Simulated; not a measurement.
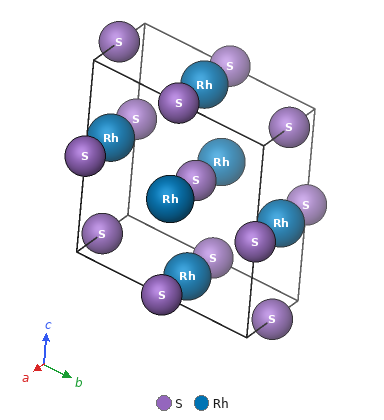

Spheres-only model, viewed slightly off an axis. The parallelepiped is the simulation cell.

```
CELL_PARAMETERS angstrom
-3.59678 3.59678 3.59678
3.59678 -3.59678 3.59678
3.59678 3.59678 -3.59678
ATOMIC_POSITIONS crystal
S 0.50000 0.50000 0.50000
S 0.00000 0.00000 0.50000
S 0.50000 0.00000 0.00000
S 0.00000 0.50000 0.00000
Rh 0.00000 0.50000 0.50000
Rh 0.50000 0.00000 0.50000
Rh 0.50000 0.50000 0.00000
```

The numbers come from an electronic-structure code, DFT, PAW plane waves, LDA, using E_cut = 420 eV, a 7×7×7 k-point mesh, Fermi-Dirac smearing of 0.14 eV, no spin polarisation. The pressure of the cell is -24 GPa.

### What charge does Bader's analysis assign to each element?

Rh +0.40 e; S -0.30 e.

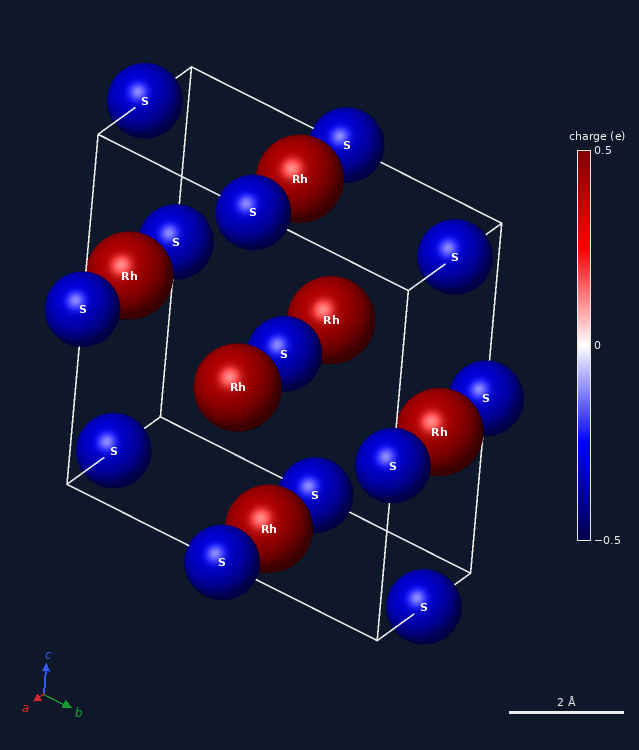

The atoms coloured by those charges.

The picture shows a generated cell, made by putting these elements into a known structure type (the compound may or may not exist in this form); the geometry isn't optimised. The program was used for an electronic-structure calculation on it.

At this level of theory the cell isn't at rest (stretched, at -24 GPa), so its distances can differ from those at equilibrium, the more so the softer the solid.

Time and hardware: the run behind this (7 atoms in its input) took 39 s on one thread of Arm Neoverse V2. Command: `dft run input.yaml --threads 1 --pin off --max-ram 2560MiB --backend cpu --events-out ev --progress --plain --runs-dir out`. The host was shared, so the time is rough. The program was a development build.
